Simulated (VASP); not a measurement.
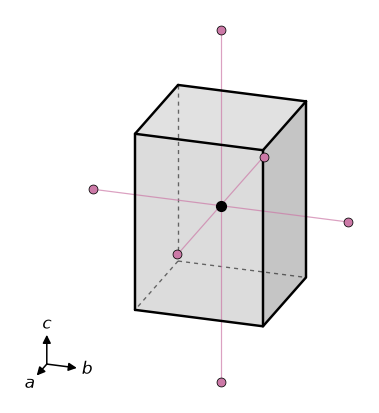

Crystal: Hf2S, a model structure set up as the input of an electronic-structure calculation (not necessarily at equilibrium). The Wigner–Seitz cell of the crystal's lattice, with lines to the lattice points that define its faces. All values are computed from the atomic coordinates in the standard setting (tolerance 0.002 Å).

a = 3.725 Å, b = 3.725 Å, c = 5.257 Å, α = 90.00°, β = 90.00°, γ = 90.00°; space group P4/mmm, No. 123.

Which of Fedorov's five parallelohedra is it?

A parallelepiped: 6 faces (6 with 4 edges), 12 edges, 8 vertices. Its volume is that of the primitive cell, 72.9 Å³.

Which lattice vectors do the faces bisect?

```
example  length (Å)  faces  edges of each  area (Å²)
      a        3.72      4              4       19.6
      c        5.26      2              4       13.9
```

The PBE single point behind this (3 atoms in its input) took 26 s (wall time) on one MPI rank of Intel Xeon Platinum 8488C (Sapphire Rapids). Launch command: `mpirun -np 1 vasp_std > vasp.out`. The host was shared with other jobs.
